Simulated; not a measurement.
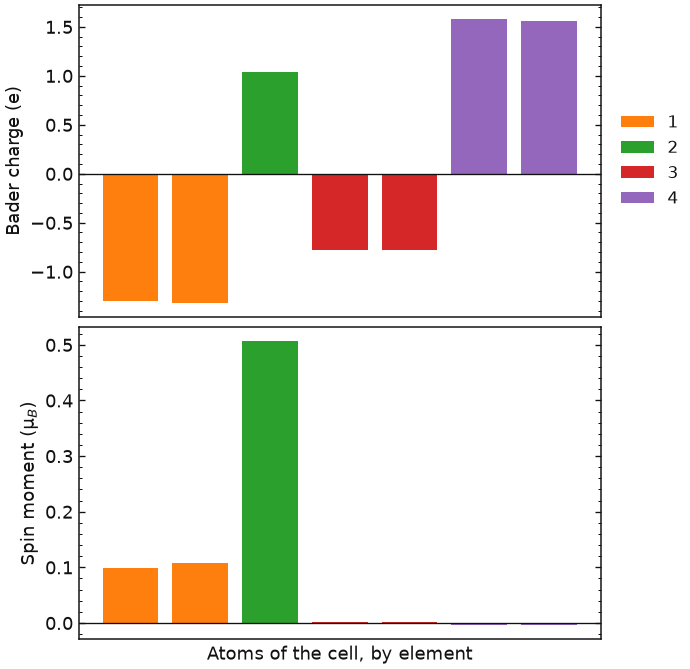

Bader charges of the atoms (positive: electrons lost), with their spin moments below.

Structure: Ca2CuBr2O2, space group P1 (No. 1), 7 atoms in the cell, a distorted cell.

Level of theory: DFT with r2SCAN, PAW plane waves, Ueff = 2.5 eV on Cu d, spin-polarised, 5×5×2 k mesh, 500 eV cutoff, Fermi-Dirac smearing of 0.1 eV.

Which number is which element?

Answer. 1 is O; 2 is Cu; 3 is Br; 4 is Ca. The Bader charges are Ca +1.57 e, Cu +1.04 e, Br −0.78 e and O −1.31 e.

The atoms aren't at rest in this cell (largest force 3.2 eV/Å), so the relaxed material can differ.

The run behind this (7 atoms in its input) needed 3.4 min of wall time on one thread (processor not recorded). The program was a development build.
